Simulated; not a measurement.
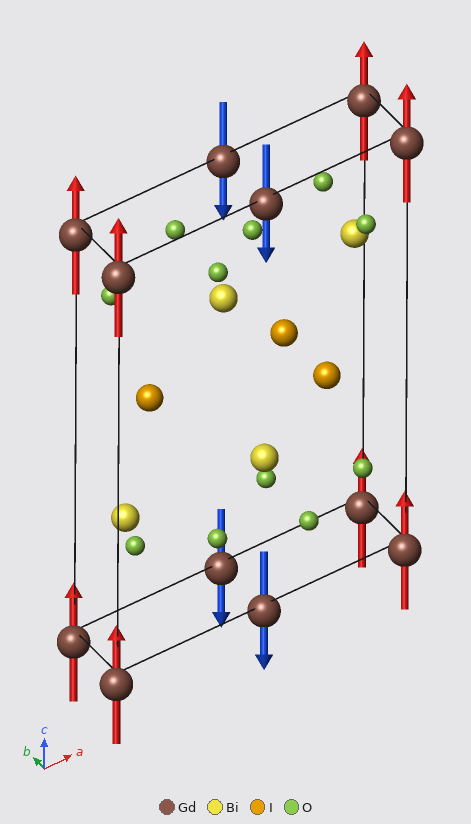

Spheres-only representation of a periodic structure, projected slightly off an axis. One simulation cell is framed, with atoms on its boundary repeated. Arrows are the site magnetic moments above 0.25 μB (those induced on non-metal atoms are left out); longer means larger, and red and blue are up and down (without spin-orbit coupling the axis itself is arbitrary).

This is the lowest state found for GdBi2IO4. Run with DFT, PAW plane waves, PBE+U and these settings: 420 eV cutoff, k-points on a 3×5×2 grid, Fermi-Dirac smearing of 0.1 eV, U_eff = 2.17 eV on Gd f, collinear spins.

> Read the magnetic state from the picture.

Antiferromagnetic (within this cell). Site moments: 1 Gd +6.7 μB and 1 Gd −6.7 μB. The net spin moment of the whole cell is 0.0 μB.

Where the cell comes from: a known structure type with the cell strained and the atoms shaken on purpose. No relaxation was applied. It was run through an electronic-structure code as a DFT input.

At this level of theory the cell isn't at rest (compressed, at 4 GPa and force components up to 5.6 eV/Å), so its distances can differ from those at equilibrium, the more so the softer the solid, and its magnetic state may change on relaxation.

Time and hardware: the run behind this (16 atoms in its input) took 3.4 min of wall time on 2 threads (processor not recorded). The program was a development build.
